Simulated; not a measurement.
Br (P6/mmm, No. 191): coordinates from a relaxation with the program, DFT r2SCAN, scalar-relativistic, plane waves, PAW; the starting structure was generated, so it need not be a known form of this composition.

```
Br
1.0
     6.56750    0.00000    0.00000
    -3.28375    5.68763    0.00000
     0.00000    0.00000    2.58300
Br
3
Direct
  0.00000 0.00000 0.00000
  0.33333 0.66667 0.50000
  0.66667 0.33333 0.50000
```

**What will an iDPC-like image along [210] show? Simulated as the projected potential of neutral atoms (B = 0.5 Å²) blurred by a 0.58 Å probe, the thin-sample limit of integrated differential phase contrast. The display is stretched by a gamma of 0.8; percentages refer to the linear signal.**

The columns repeat on a rectangular net of 2.58 × 3.28 Å (plane group p2mm). The brightest columns hold 2 Br per repeat; in falling brightness follow 1 Br (about 55 %). Brightness is counted from the darkest point of the image. The closest visible columns (Br and Br) are 1.29 Å apart in projection. Along the beam the structure repeats every 11.38 Å (by the cell; the image doesn't show it).

```json
{"column": "Br", "atoms along the beam per repeat": "2 Br", "peak brightness": "100 %"}
{"column": "Br", "atoms along the beam per repeat": "1 Br", "peak brightness": "55 %"}
```

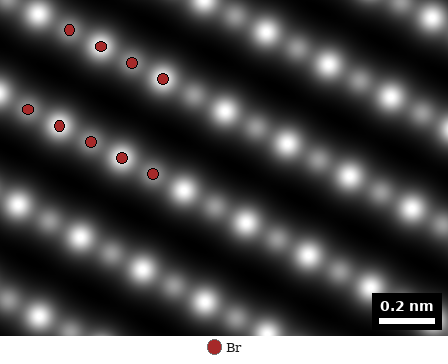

The simulated image, with the columns of the model marked in one corner.

The r2SCAN cell relaxation behind this (3 atoms in its input) took 3.5 min of wall time on one thread (processor not recorded). The program was a development build.
